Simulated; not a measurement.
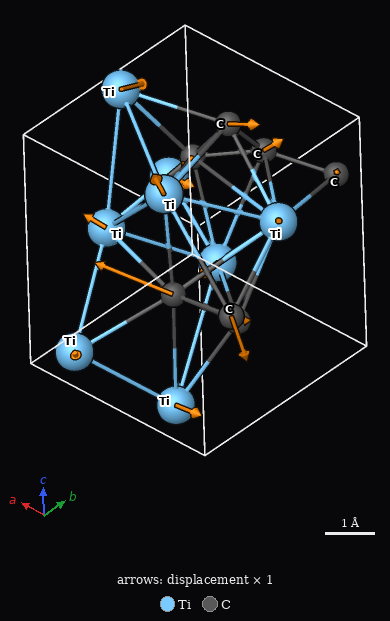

This is a relaxation of an amorphous cell of composition TiC (coarse preliminary run). The starting structure is drawn; orange arrows show the displacements (the part carried along by the change of the cell is left out), at their true length.

A ball-and-stick model of the cell of the calculation, reduced to other axes, seen from a free direction. Lengths and directions refer to the drawn axes.

Case: atoms packed at random at 1.00 times the crystal's volume.

Computed with an electronic-structure code, DFT PBE, scalar-relativistic, plane waves, PAW. (plane-wave cutoff 420 eV; k-point mesh 3 × 3 × 3; occupations gaussian; smearing width 0.1 eV; no spin polarisation; cell and atoms relaxed; force threshold 0.04 eV/Å; at most 70 steps)

Q: What happened in the run?

A: The atom that moves furthest relative to the cell is a C atom (1.79 Å roughly along [3 −1 1]). Largest moves by element: C 1.79 Å, Ti 1.12 Å. The volume changes by +12.1 %, with a 5.085 → 4.979 Å (−2.1 %), b 5.128 → 5.959 Å (+16.2 %), c 5.484 → 5.580 Å (+1.8 %), α 87.1° → 101.6°, β 87.8° → 80.6°, γ 85.7° → 88.0°. Among the contacts that change: C–C 1.686 → 4.202 Å, Ti–Ti 4.984 → 2.742 Å, C–C 1.506 → 3.623 Å, C–Ti 2.879 → 4.560 Å. New near contacts form: C–Ti (3.19 → 2.36 Å), C–Ti (3.39 → 2.32 Å), Ti–Ti (3.67 → 3.05 Å), Ti–Ti (3.78 → 3.01 Å). Near contacts open: C–C (1.49 → 2.46 Å), C–C (1.51 → 2.50 Å), C–C (1.51 → 3.62 Å), C–Ti (2.33 → 3.66 Å). Bond angles that change, for instance: Ti–C–Ti 176.2° → 72.4°, Ti–C–C 73.1° → 147.1°, C–C–C 59.3° → 115.2°. After 32 accepted moves (37 points after the start) the energy has fallen by 15.076 eV per cell of the calculation. Largest force component: 5.2 eV/Å at the start, 0.037 eV/Å at the end. The pressure goes from 15.19 to −0.03 GPa. The line search rejected the trial steps at points 10, 32, 35 of the run, counted from 0. At 2 points the geometry stayed and the basis and grid were re-selected for the new cell (energy shift of 0.394 eV per cell of the calculation at most each time). The run took 3.2 min on 2 threads of Intel(R) Xeon(R) 6975P-C (Granite Rapids) (shared host), peak memory 0.53 GiB.

Limits of the set-up: the k-point mesh may be coarse for a cell with partly filled bands; the periodic images lie only 5.1 Å apart, so the values are limited by the cell's size.
